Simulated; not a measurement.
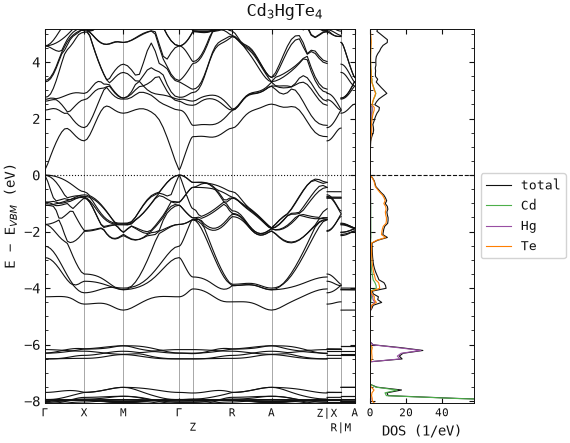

Band structure and density of states. Energies are counted from the top of the valence band. The partial curves are projected on Löwdin-orthogonalised atomic shells; they sum to less than the total at higher energies, where shells without a projector contribute.

What lattice type does the k path imply?

A primitive tetragonal lattice: the path Γ–X–M–Γ–Z–R–A–Z|X–R|M–A runs through the special points of its Brillouin zone.

This input was run:

```
crystal:
  lattice:
    - [4.6873538, 0.0, 0.0]
    - [0.0, 4.6873538, 0.0]
    - [0.0, 0.0, 13.2426444]
  atoms:
    - { symbol: Cd, position: [0.0, 0.0, 0.749521] }
    - { symbol: Cd, position: [0.0, 0.0, 0.250479] }
    - { symbol: Cd, position: [0.5, 0.5, 0.5] }
    - { symbol: Hg, position: [0.5, 0.5, 0.0] }
    - { symbol: Te, position: [0.5, 0.0, 0.873964] }
    - { symbol: Te, position: [0.0, 0.5, 0.126036] }
    - { symbol: Te, position: [0.5, 0.0, 0.375277] }
    - { symbol: Te, position: [0.0, 0.5, 0.624723] }
basis:
  ecutwfc: 420
kpoints:
  mp_grid: { grid: [8, 8, 4] }
  band_path:
    path:
      - [[0.0, 0.0, 0.0], [0.0, 0.5, 0.0], [0.5, 0.5, 0.0], [0.0, 0.0, 0.0], [0.0, 0.0, 0.5], [0.0, 0.5, 0.5], [0.5, 0.5, 0.5], [0.0, 0.0, 0.5]]
      - [[0.0, 0.5, 0.0], [0.0, 0.5, 0.5]]
      - [[0.5, 0.5, 0.0], [0.5, 0.5, 0.5]]
    npoints: 14
hamiltonian:
  xc: pbe
scf:
  occupations: { method: gaussian, width: 0.01 }
  n_extra_bands: 20
output:
  forces: true
  stress: true
  eigenvalues: true
  populations: true
  dos: { projected: true, de: 0.02, nscf_kmesh: { grid: [10, 10, 5] } }
  bader: true
  write_density: true
  write_potential: true
  elf: true
  volumetric_format: npy
```

Run as:
```bash
dft run input.yaml --threads 4 --pin off --max-ram 8192MiB --backend cpu --events-out ev --progress --plain --runs-dir out
```

What does the band structure say about the gap?

A semiconductor. The gap along this path is 0.18 eV and direct: both edges lie at Γ.

How much do the top valence band and the lowest conduction band disperse along the path?

The top valence band spans 1.9 eV and the lowest conduction band 2.3 eV.

How many bands meet at the valence-band top?

Two bands meet at the valence-band top at Γ: it is doubly degenerate (spin aside). The next level lies only 0.01 eV lower.

The structure is an invented one, so it need not be a known or stable phase. Spin-orbit coupling is left out, which matters for Hg and Te.

Time and hardware: a run of the PBE single point behind this (8 atoms in its input) took 89 s of wall time on 4 threads of Intel Xeon 6975P-C (Granite Rapids), with a peak memory of 2.4 GiB. The host was shared, and the program was a development build.
